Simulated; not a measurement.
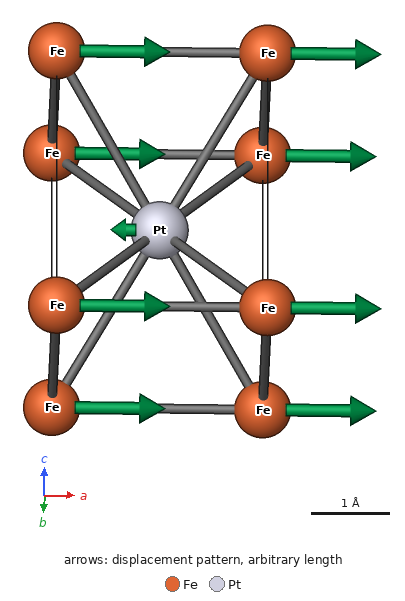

The lowest optical mode of solid FePt (a generated structure), space group P4/mmm (No. 123), at the zone centre. Displacements are drawn as green arrows; their common scale and sign are arbitrary. The picture is a ball-and-stick view of the cell of the calculation, seen from a free direction.

Level of theory: DFT PBE, scalar-relativistic, plane waves, PAW. Settings: plane-wave cutoff 420 eV; k-point mesh 20 × 20 × 14; occupations gaussian; smearing width 0.2 eV; collinear spin.

The frequencies depend somewhat on the k-mesh and the smearing.

### Is the structure stable against all modes at this point?

Yes: this softest mode has a real frequency, and so have all others here. That speaks for this wave vector alone: the rest of the zone isn't judged here. This is the E_u mode (doubly degenerate; one member of the set is drawn) at 19.4 meV, the lowest optical level, infrared-active by symmetry. The Fe sublattice moves against the Pt sublattice, along a; the kinetic energy is shared as Fe 78 %, Pt 22 %. In this calculation the crystal has no gap, so free carriers would screen its infrared response.

Cost: the PBE phonon run behind this took 10 min on one thread of Intel Xeon Platinum 8488C (Sapphire Rapids), with a peak memory of 2 GiB. Command: `dft run input.yaml --threads 1 --pin off --max-ram 2560MiB --backend cpu --events-out ev --progress --plain --runs-dir out`. The host was shared, and the program was a development build.
